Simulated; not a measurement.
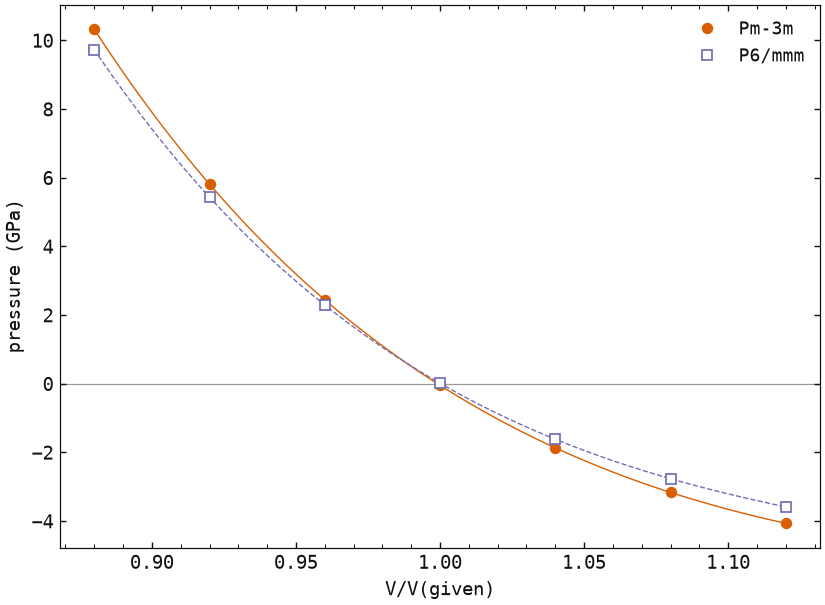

**Figure.** Pressure against V/V(given), with one curve for each structure, for Hg.

Settings that differ: Pm-3m: k mesh 18×18×18; P6/mmm: k mesh 9×9×14; V(given) differs: Pm-3m 24.25 Å³/atom, P6/mmm 22.70 Å³/atom.

The fitted equilibrium volumes, smallest first, are P6/mmm 22.73, Pm-3m 24.22 Å³/atom. The fitted bulk moduli, smallest first, are P6/mmm 47.5, Pm-3m 53.4 GPa. For Pm-3m, the pressure falls from 10.32 GPa at V/V(given) 0.88 to −4.07 GPa at 1.12, and changes sign near 1.00. For P6/mmm, the pressure falls from 9.73 GPa at V/V(given) 0.88 to −3.59 GPa at 1.12, and changes sign near 1.00.

Calculation: plane-wave DFT, scalar-relativistic PAW made under PBE with cores redone for the functional, no dispersion; the given relaxed cell is scaled uniformly, energy at zero smearing counts from the unscaled cell, pressure at the given Fermi-Dirac smearing is positive in compression. Level: LDA, no spin polarisation.

| setting | value |
| --- | --- |
| wave cutoff | 420 eV |
| smearing width | 0.1 eV |

Input of one of the runs behind the figure:
```
crystal:
  lattice:
    - [4.9518255115, 0.0, 0.0]
    - [-2.4759127557, 4.2884066881, 0.0]
    - [0.0, 0.0, 2.8217330111]
  atoms:
    - { symbol: Hg, position: [0.0, 0.0, 0.0] }
    - { symbol: Hg, position: [0.3333333333, 0.6666666667, 0.5] }
    - { symbol: Hg, position: [0.6666666667, 0.3333333333, 0.5] }
hamiltonian:
  xc: lda
  pseudopotentials:
    kind: paw
    paw:
      Hg: "pseudopotentials/Hg.paw"
basis:
  ecutwfc: 420
  fft_grid_basis: typed
kpoints:
  mp_grid: { grid: [9, 9, 14], shift: [0, 0, 0] }
magnetization:
  spin_polarized: false
scf:
  occupations: { method: fermi_dirac, width: 0.1 }
output:
  stress: true
  write_density: true
  write_potential: true
  elf: true
  volumetric_format: npy
```

Time and hardware: 14 timed runs behind this needed 1.8 to 7.6 s of wall time each (median 3.6 s), on 2 threads (processor not recorded). The program was a development build.
